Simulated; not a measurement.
**Thickness series of a TaN/SiC/MgB2 junction**

Wanted: T(E), the conductance and its decay constant for TaN/SiC/MgB2. The lower electrode is TaN rock salt(111), the upper one MgB2 AlB2(0001); the barrier is SiC wurtzite(0001) (whole bilayers). In the first transport cell, after relaxation, the nearest pair of electrode and barrier is Ta–C at 2.13 Å, along the normal, at the lower face and Mg–Si at 2.95 Å, at a slant, at the upper one. All share a net of side 3.108 Å, which strains the lower electrode by -0.6 %, the upper one by +1.2 % and the barrier by +0.6 %, against typed lattice constants near PBE's. The first steps treat the bulk electrodes alone.

Method: PBE DFT, plane waves, PAW files, in the first sound run; inputs show where later runs differ.

### 1. Starting point

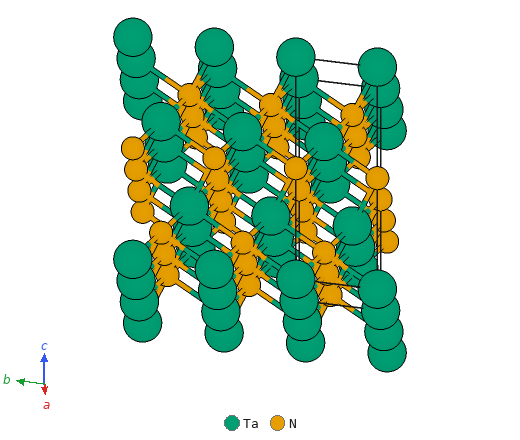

The cell as given, from a free direction (tantalum teal, nitrogen orange). 3×3×1 cells are drawn. Bonds to atoms that aren't drawn are left out. Some periodic images of atoms are drawn too.

### 2. The strained electrode, 6 atoms, electrode TaN rock salt(111)

The electrode is held to the junction's net and relaxed along the normal; its spacing is used for the ideal lead layers.

Contents of input.yaml:

```yaml
crystal:
  lattice:
    - [3.108, 0.0, 0.0]
    - [-1.554, 2.691606955, 0.0]
    - [0.0, 0.0, 7.6855198837]
  atoms:
    - { symbol: Ta, position: [0.0, 0.0, 0.0] }
    - { symbol: "N", position: [0.3333333333, 0.6666666667, 0.1666666667] }
    - { symbol: Ta, position: [0.6666666667, 0.3333333333, 0.3333333333] }
    - { symbol: "N", position: [0.0, 0.0, 0.5] }
    - { symbol: Ta, position: [0.3333333333, 0.6666666667, 0.6666666667] }
    - { symbol: "N", position: [0.6666666667, 0.3333333333, 0.8333333333] }
kpoints:
  mp_grid: { grid: [12, 12, 4] }
scf:
  occupations: { method: fermi_dirac, width: 0.1 }
  max_iter: 150
hamiltonian:
  xc: pbe
relax:
  f_tol: 0.01
  max_steps: 40
  cell: { fix: [a, b, angles] }
```

On the command line:

```sh
$ dft run input.yaml --threads 4 --pin off --max-ram 10240MiB --backend cpu --events-out ev --progress --plain --runs-dir out
```

Numbers of over 12 decimals in the logs are rounded to 6 here.

What it wrote:

```text
Engine: dft, aarch64-unknown-linux-gnu
Pseudopotentials: kind: paw
Pseudopotential: Ta, paw, valence charge 13, recommended cutoff 420 eV (normal), Ta.paw
Pseudopotential: N, paw, valence charge 5, recommended cutoff 420 eV (normal), N.paw
Functional definition: PBE
  parameter kappa = 0.804
  parameter beta = 0.066725
  exchange = pbe_x(kappa = kappa, mu = beta*pi^2/3)
  correlation = pbe_c(beta = beta)
Crystal: 6 atoms, lattice volume = 64.293 Å³
Basis set: ecut = 420 eV, 1249 PW (Γ), exchange–correlation on 48×48×108 points (8 copies of the dense FFT grid, shifted against one another)
Bands: 33, of which v1, the nominal top of the filled ones, is band 27 counted from 1 (26 counted from 0)
Symmetry: 36 space group operations
Space group: R-3m (ITA 166), of the structure as read, at distance tolerance 4.0e-5 Å
k-points: 69 of 576
Non-local potential: Ta, projectors of the file, l = 0: 3, l = 1: 2, l = 2: 2, l = 3: 1
Non-local potential: N, projectors of the file, l = 0: 2, l = 1: 2, l = 2: 1
PAW form: soft (Blöchl's): semilocal exchange-correlation on the pseudo side does not see the compensation charge
PAW one-centre angular grid: Ta, 590 points (default); XC on 64 Gauss nodes
PAW one-centre angular grid: N, 110 points (default); XC on 64 Gauss nodes
Initial density: superposition of atomic densities (neutral atoms: chi_scale 0, normalization atom), corrected by the library's trained network
Initial wavefunctions: pseudopotential atomic-orbital guess
Functional: x = pbe(κ = 0.804, μ = 0.219515), c = pbe(β = 0.066725)
SCF iter   1: F=—  HF=-30953.791422 eV  |F-HF|=—  |Δ(HF+E_count)|=         —  Δρ=1.82e-3  dr2=1.16e-3  ethr=1.77e-3  ⟨swp⟩=5.5  Hψ=20059  notcnv=0  defer=15
automatic band count: the SCF goes on with 39 bands, as 33 were too few: the levels above may hold too much charge
preconditioner: auto → Kerker (q_TF=auto, 2.650 Å⁻¹)  [metal: Δε(μ)=0.062 eV  Ē_g=10.931 eV  σ=0.100 eV  W_gap=0.15  n_scr=24 (ndim 8)  ℏωp=25.4 eV  f_vac=0.000  D(μ)=2.45/eV (n_scr^D=24)]
SCF iter   2: F=—  HF=-30953.791311 eV  |F-HF|=—  |Δ(HF+E_count)|=   1.11e-4  Δρ=9.69e-4  dr2=2.42e-4  ethr=2.14e-6  ⟨swp⟩=2.0  Hψ=5100  notcnv=0  defer=12
SCF iter   3: F=—  HF=-30953.791664 eV  |F-HF|=—  |Δ(HF+E_count)|=   3.53e-4  Δρ=1.80e-4  dr2=1.49e-5  ethr=4.48e-7  ⟨swp⟩=2.0  Hψ=3439  notcnv=0  defer=12
SCF iter   4: F=—  HF=-30953.791705 eV  |F-HF|=—  |Δ(HF+E_count)|=   4.14e-5  Δρ=5.01e-5  dr2=1.04e-6  ethr=2.77e-8  ⟨swp⟩=2.5  Hψ=3559  notcnv=0  defer=12
iter 5 did not close the SCF: its close was put off for the readings that it lacked (scf_convergence_deferred on its scf_iter line)
SCF iter   5: F=-30953.791705 eV  HF=-30953.791705 eV  |F-HF|=7.85e-9  |Δ(HF+E_count)|=   1.26e-7  Δρ=6.06e-6  dr2=1.18e-8  ethr=1.92e-9  ⟨swp⟩=2.8  Hψ=4612  notcnv=0  defer=12
SCF iter   6: F=-30953.791705 eV  HF=-30953.791705 eV  |F-HF|=6.55e-11  |Δ(HF+E_count)|=   9.47e-9  Δρ=1.09e-6  dr2=3.35e-10  ethr=2.18e-11  ⟨swp⟩=2.0  Hψ=7732  notcnv=0
SCF 1 converged in 6 iterations: F = -30953.791705 eV  dr2 = 3.35e-10
  greatest PAW one-centre occupation: 0.999 electrons in one spin orbital (limit 2), on the Ta atom at site 4 (counted from 0), in its partial waves of l = 0
relax step   1: F+E_penalty+E_count = -30953.79170515 eV  Δ(F+E_penalty+E_count) = +0.000e0 eV  max|allowed force component| = 1.937e-26 eV/Å  Δτ_max = 0.0000 Å  P = +1.868 GPa  Ω = 64.293 Å³  fix = [a, b, alpha, beta, gamma]  reactions: a +2.549, b +2.549 GPa  (6 SCF iters, dr2 threshold 1.00e-7 eV, accepted)
Crystal: 6 atoms, lattice volume = 64.395 Å³
Bands: 39, of which v1, the nominal top of the filled ones, is band 27 counted from 1 (26 counted from 0)
Initial density: handed on by an earlier stage of this run
Initial wavefunctions: those handed on with the density
iter 1 solved again at ethr=1.30e-7 eV; its pass at ethr=3.10e-3 eV (dr2=7.00e-5 eV) is discarded
SCF iter   1: F=—  HF=-30953.791467 eV  |F-HF|=—  |Δ(HF+E_count)|=         —  Δρ=3.35e-4  dr2=7.37e-5  ethr=1.30e-7  ⟨swp⟩=2.4  Hψ=10976  notcnv=0
preconditioner: auto → Kerker (q_TF=auto, 2.649 Å⁻¹)  [metal: Δε(μ)=0.055 eV  Ē_g=10.920 eV  σ=0.100 eV  W_gap=0.14  n_scr=24 (ndim 8)  ℏωp=25.3 eV  f_vac=0.000  D(μ)=2.47/eV (n_scr^D=24)]
SCF iter   2: F=—  HF=-30953.791502 eV  |F-HF|=—  |Δ(HF+E_count)|=   3.46e-5  Δρ=1.62e-4  dr2=1.90e-5  ethr=1.30e-7  ⟨swp⟩=1.7  Hψ=2811  notcnv=0
SCF iter   3: F=—  HF=-30953.791495 eV  |F-HF|=—  |Δ(HF+E_count)|=   6.15e-6  Δρ=3.28e-5  dr2=9.05e-7  ethr=3.53e-8  ⟨swp⟩=2.3  Hψ=3314  notcnv=0
iter 4 did not close the SCF: its close was put off for the readings that it lacked (scf_convergence_deferred on its scf_iter line)
SCF iter   4: F=-30953.791495 eV  HF=-30953.791495 eV  |F-HF|=8.21e-9  |Δ(HF+E_count)|=   2.76e-7  Δρ=7.76e-6  dr2=2.34e-8  ethr=1.68e-9  ⟨swp⟩=2.3  Hψ=3695  notcnv=0
iter 5 did not close the SCF: its close was put off for the readings that it lacked (scf_convergence_deferred on its scf_iter line)
SCF iter   5: F=-30953.791495 eV  HF=-30953.791495 eV  |F-HF|=5.09e-11  |Δ(HF+E_count)|=   1.52e-9  Δρ=9.88e-7  dr2=4.25e-10  ethr=4.34e-11  ⟨swp⟩=2.2  Hψ=3666  notcnv=0
SCF iter   6: F=-30953.791495 eV  HF=-30953.791495 eV  |F-HF|=1.09e-11  |Δ(HF+E_count)|=  7.28e-11  Δρ=1.01e-7  dr2=4.90e-12  ethr=1.00e-12  ⟨swp⟩=1.0  Hψ=6739  notcnv=0
SCF 2 converged in 6 iterations: F = -30953.791495 eV  dr2 = 4.90e-12
relax step   2: F+E_penalty+E_count = -30953.79149518 eV  Δ(F+E_penalty+E_count) = +2.100e-4 eV  max|allowed force component| = 1.029e-26 eV/Å  Δτ_max = 0.0000 Å  P = +1.332 GPa  Ω = 64.395 Å³  energy of the carried Pulay correction = -3.174e-4 eV  fix = [a, b, alpha, beta, gamma]  reactions: a +2.081, b +2.081 GPa  (6 SCF iters, dr2 threshold 6.00e-7 eV, accepted)
Crystal: 6 atoms, lattice volume = 64.370 Å³
iter 1 solved again at ethr=7.84e-9 eV; its pass at ethr=3.10e-3 eV (dr2=4.23e-6 eV) is discarded
SCF iter   1: F=—  HF=-30953.791539 eV  |F-HF|=—  |Δ(HF+E_count)|=         —  Δρ=8.27e-5  dr2=4.47e-6  ethr=7.84e-9  ⟨swp⟩=2.4  Hψ=10833  notcnv=0
preconditioner: auto → Kerker (q_TF=auto, 2.650 Å⁻¹)  [metal: Δε(μ)=0.056 eV  Ē_g=10.925 eV  σ=0.100 eV  W_gap=0.14  n_scr=24 (ndim 8)  ℏωp=25.3 eV  f_vac=0.000  D(μ)=2.46/eV (n_scr^D=24)]
SCF iter   2: F=—  HF=-30953.791587 eV  |F-HF|=—  |Δ(HF+E_count)|=   4.87e-5  Δρ=4.01e-5  dr2=1.17e-6  ethr=7.84e-9  ⟨swp⟩=1.7  Hψ=2806  notcnv=0
iter 3 did not close the SCF: its close was put off for the readings that it lacked (scf_convergence_deferred on its scf_iter line)
SCF iter   3: F=-30953.791587 eV  HF=-30953.791587 eV  |F-HF|=2.89e-8  |Δ(HF+E_count)|=   3.78e-7  Δρ=7.97e-6  dr2=5.32e-8  ethr=2.17e-9  ⟨swp⟩=2.4  Hψ=3329  notcnv=0
iter 4 did not close the SCF: its close was put off for the readings that it lacked (scf_convergence_deferred on its scf_iter line)
SCF iter   4: F=-30953.791587 eV  HF=-30953.791587 eV  |F-HF|=5.13e-10  |Δ(HF+E_count)|=   1.60e-8  Δρ=1.90e-6  dr2=1.41e-9  ethr=9.85e-11  ⟨swp⟩=2.3  Hψ=3714  notcnv=0
iter 5 did not close the SCF: its close was put off for the readings that it lacked (scf_convergence_deferred on its scf_iter line)
SCF iter   5: F=-30953.791587 eV  HF=-30953.791587 eV  |F-HF|=1.09e-11  |Δ(HF+E_count)|=  1.20e-10  Δρ=2.50e-7  dr2=2.54e-11  ethr=2.61e-12  ⟨swp⟩=2.2  Hψ=3687  notcnv=0
SCF iter   6: F=-30953.791587 eV  HF=-30953.791587 eV  |F-HF|=7.28e-12  |Δ(HF+E_count)|=  1.09e-11  Δρ=2.50e-8  dr2=2.34e-13  ethr=1.00e-12  ⟨swp⟩=1.0  Hψ=5660  notcnv=0
SCF 3 converged in 6 iterations: F = -30953.791587 eV  dr2 = 2.34e-13
relax step   3: F+E_penalty+E_count = -30953.79158695 eV  Δ(F+E_penalty+E_count) = -9.177e-5 eV  max|allowed force component| = 2.629e-27 eV/Å  Δτ_max = 0.0000 Å  P = +1.464 GPa  Ω = 64.370 Å³  energy of the carried Pulay correction = -2.388e-4 eV  fix = [a, b, alpha, beta, gamma]  reactions: a +2.197, b +2.197 GPa  (6 SCF iters, dr2 threshold 6.93e-8 eV, accepted)
Initial wavefunctions: pseudopotential atomic-orbital guess (no wavefunctions were taken with the density)
iter 1 solved again at ethr=4.36e-8 eV; its pass at ethr=3.10e-3 eV (dr2=2.35e-5 eV) is discarded
SCF iter   1: F=—  HF=-30953.791767 eV  |F-HF|=—  |Δ(HF+E_count)|=         —  Δρ=8.37e-6  dr2=6.34e-9  ethr=4.36e-8  ⟨swp⟩=3.3  Hψ=17634  notcnv=0
SCF iter   2: F=—  HF=-30953.791817 eV  |F-HF|=—  |Δ(HF+E_count)|=   4.95e-5  Δρ=4.06e-6  dr2=1.18e-9  ethr=1.17e-11  ⟨swp⟩=2.8  Hψ=5070  notcnv=0
iter 3 did not close the SCF: its close was put off for the readings that it lacked (scf_convergence_deferred on its scf_iter line)
SCF iter   3: F=-30953.791817 eV  HF=-30953.791817 eV  |F-HF|=1.02e-10  |Δ(HF+E_count)|=   3.75e-9  Δρ=7.54e-7  dr2=5.75e-11  ethr=2.18e-12  ⟨swp⟩=2.0  Hψ=3714  notcnv=0
iter 4 did not close the SCF: its close was put off for the readings that it lacked (scf_convergence_deferred on its scf_iter line)
SCF iter   4: F=-30953.791817 eV  HF=-30953.791817 eV  |F-HF|=1.46e-11  |Δ(HF+E_count)|=  9.82e-11  Δρ=7.96e-8  dr2=1.59e-12  ethr=1.00e-12  ⟨swp⟩=1.0  Hψ=2691  notcnv=0
iter 5 did not close the SCF: its close was put off for the readings that it lacked (scf_convergence_deferred on its scf_iter line)
SCF iter   5: F=-30953.791817 eV  HF=-30953.791817 eV  |F-HF|=1.09e-11  |Δ(HF+E_count)|=  7.28e-12  Δρ=1.10e-8  dr2=3.93e-14  ethr=1.00e-12  ⟨swp⟩=1.0  Hψ=2691  notcnv=0
iter 6 did not close the SCF: its close was put off for the readings that it lacked (scf_convergence_deferred on its scf_iter line)
SCF iter   6: F=-30953.791817 eV  HF=-30953.791817 eV  |F-HF|=7.28e-12  |Δ(HF+E_count)|=    0.00e0  Δρ=1.94e-9  dr2=1.85e-15  ethr=1.00e-12  ⟨swp⟩=1.0  Hψ=2691  notcnv=0
SCF iter   7: F=-30953.791817 eV  HF=-30953.791817 eV  |F-HF|=0.00e0  |Δ(HF+E_count)|=  3.64e-12  Δρ=6.07e-10  dr2=8.63e-17  ethr=1.00e-12  ⟨swp⟩=1.0  Hψ=5658  notcnv=0
SCF 4 converged in 7 iterations: F = -30953.791817 eV  dr2 = 8.63e-17
relax step   4: F+E_penalty+E_count = -30953.79181688 eV  Δ(F+E_penalty+E_count) = -2.299e-4 eV  max|allowed force component| = 7.446e-28 eV/Å  Δτ_max = 0.0000 Å  P = +1.470 GPa  Ω = 64.370 Å³  fix = [a, b, alpha, beta, gamma]  reactions: a +2.200, b +2.200 GPa  stress off target by 1.03e-2 GPa on what of the cell is left free  SCF on the basis re-selected at this cell (its energy is not comparable with the rows above)  (7 SCF iters)
basis re-selected at this cell: Δ(F+E_penalty+E_count) = -2.299e-4 eV, ΔP = +0.006 GPa vs the last step (what re-selecting the basis moved, of the pressure what is left beyond the Pulay correction that the steps carried, after the strain that the cell walked since its last selection, with what the two solves' SCF thresholds leave and, on support functions, any second-order correction that the steps lacked; it is no m [...]
SCF converged after 7 iterations
Free energy (F): -30953.791817 eV
Harris-Foulkes:  -30953.791817 eV  (|F-HF|=0.00e0)
Internal energy: -30953.709867 eV  (E = F + TS)
E sigma→0 (E₀):  -30953.750842 eV
Entropy (-TS):   -0.081950 eV (-13.658 meV/atom)
Fermi energy:    21.481824 eV
--- Per-component energies (eV) ---
  E_band       = -142.707246
  E_kinetic    = 1502.212928
  E_local      = -1767.960725  (includes V_loc(G=0)·N_el)
  E_nonlocal   = 179.648628
  E_hartree    = 594.488292
  E_xc         = -840.154247
  E_vxc        = -847.646300  (∫ρ·V_xc dr)
  E_paw        = -25572.823104  (= ΣΔE_a)
  E_vpaw       = -397.938901  (= ΣTr[D̂ρ^β])
  E_aug_tail   = 0.000539  (compensation charges beyond the density's cutoff)
  E_ewald      = -5049.122178
  E_smearing   = -0.081950  (= −TS)
  E_closure    = 0.000000  (closes the sum)
  Σ components = -30953.791817   (vs F -30953.791817, Δ=0.00e0)
--- Forces (eV/Å), atoms counted from 1 ---
  atom   1  Ta    -0.00000000     0.00000000     0.00000000
  atom   2  N     -0.00000000     0.00000000     0.00000000
  atom   3  Ta     0.00000000     0.00000000     0.00000000
  atom   4  N      0.00000000     0.00000000     0.00000000
  atom   5  Ta     0.00000000     0.00000000     0.00000000
  atom   6  N      0.00000000     0.00000000    -0.00000000
  max |Σ_I F_I| component: 2.67e-28 eV/Å
--- Stress (GPa, compression-positive) ---
        2.200444       0.000000       0.000000
       -0.000000       2.200444      -0.000000
        0.000000      -0.000000       0.010325
  P = ⅓ Tr σ = 1.4704 GPa (14.704 kbar)
--- Relaxed structure (3 steps of the walk, 3 accepted, 1 SCFs on fresh bases) ---
  F+E_penalty+E_count = -30953.79181688 eV   max|allowed force component| = 7.446e-28 eV/Å   (the final SCF, on the basis selected at the relaxed cell)
  cell:  # Å, volume = 64.3700 Å³
    - [3.108000, 0, 0]
    - [-1.554000, 2.691607, 0]
    - [0, 0, 7.694685]
  atoms:
    - { symbol: Ta, position: [0, 0, 0] }
    - { symbol: N, position: [0.333333, 0.666667, 0.166667] }
    - { symbol: Ta, position: [0.666667, 0.333333, 0.333333] }
    - { symbol: N, position: [0, 0, 0.500000] }
    - { symbol: Ta, position: [0.333333, 0.666667, 0.666667] }
    - { symbol: N, position: [0.666667, 0.333333, 0.833333] }
```

Elapsed: 7.1 s, on 4 threads of Arm Neoverse V2, shared host; peak memory 0.46 GiB; 27 s of CPU time.

Step by step:

```tsv
step	energy less that of the first step (eV)	largest force component (eV/Å)	pressure (GPa)	volume (Å³)
1	0.0000	0.0000	1.87	64.29
2	0.0002	0.0000	1.33	64.40
3	0.0001	0.0000	1.46	64.37
4*	-0.0001	0.0000	1.47	64.37
```

Relaxation steps marked * repeat the geometry before them on a plane-wave basis chosen anew for their cell, so energy and pressure can jump there.

The run keeps the 36 symmetry operations that it works with, so distortions that break them were not tested.

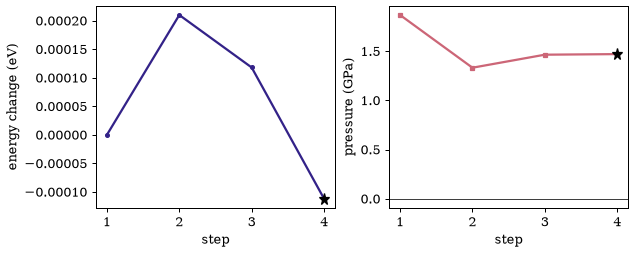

Energy and pressure along the relaxation. Stars mark steps on a basis chosen anew.

```tsv
conventional cell, symmetrised	before	after	change
a (Å)	3.108	3.108	+0.0 %
b (Å)	3.108	3.108	+0.0 %
c (Å)	7.686	7.695	+0.1 %
volume (Å³/atom)	10.72	10.73	+0.1 %
```

The relaxed structure:

```cif
data_structure
_symmetry_space_group_name_H-M 'P 1'
_symmetry_Int_Tables_number 1
_cell_length_a 3.1080
_cell_length_b 3.1080
_cell_length_c 7.6947
_cell_angle_alpha 90.000
_cell_angle_beta 90.000
_cell_angle_gamma 120.000
_cell_volume 64.37
loop_
_atom_site_label
_atom_site_type_symbol
_atom_site_fract_x
_atom_site_fract_y
_atom_site_fract_z
_atom_site_occupancy
Ta1 Ta 0.00000 0.00000 0.00000 1
N2 N 0.33333 0.66667 0.16667 1
Ta3 Ta 0.66667 0.33333 0.33333 1
N4 N 0.00000 0.00000 0.50000 1
Ta5 Ta 0.33333 0.66667 0.66667 1
N6 N 0.66667 0.33333 0.83333 1
```

Numbers from this step:

```yaml
free_energy: -30953.7918 eV
fermi_energy: 21.48 eV
pressure: 1.470 GPa
```

The cell grew by 0.1 % in volume.

[end of part 1 of 6]

[Logs are printed without paths, hosts, clocks, repeated set-up lines and the standing remarks that a program may print on its own settings, such as how far it seeks lower states.]

[Hosts, paths, dates, database ids (printed as entryN), source tags and the programs' standing remarks are cut or masked in the printed files.]
